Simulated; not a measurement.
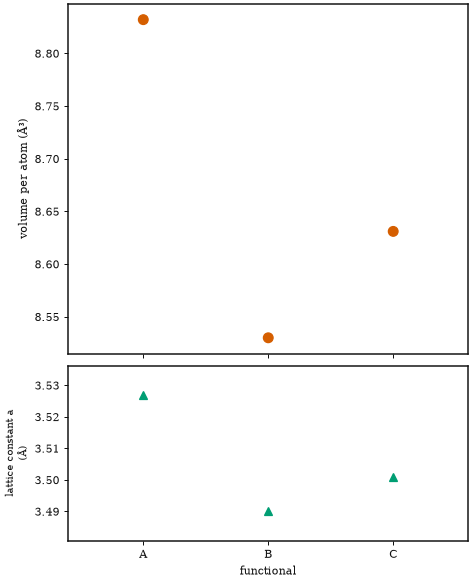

The plot gives the computed volume per atom by functional, with the lattice constant a below, for SiO₂. The labels are replaced by letters. In alphabetical order the cases are: PBE; PBEsol; r2SCAN.

Calculation: relaxed lattice of one prototype by several density functionals, zero stress, symmetry kept, spin-unpolarised plane waves.

- prototype: anatase host
- atoms in cell: 6
- periodic directions: 3

**Which letter stands for which functional?**

A: PBE (8.832 Å³); B: r2SCAN (8.530 Å³); C: PBEsol (8.631 Å³).

Timing: 3 timed runs behind this (inputs of 6 atoms) took 18 to 34 s of wall time each, on 2 threads of AMD EPYC 7R13 (Zen 3). The machines were shared, so the times are rough. The program was a development build.
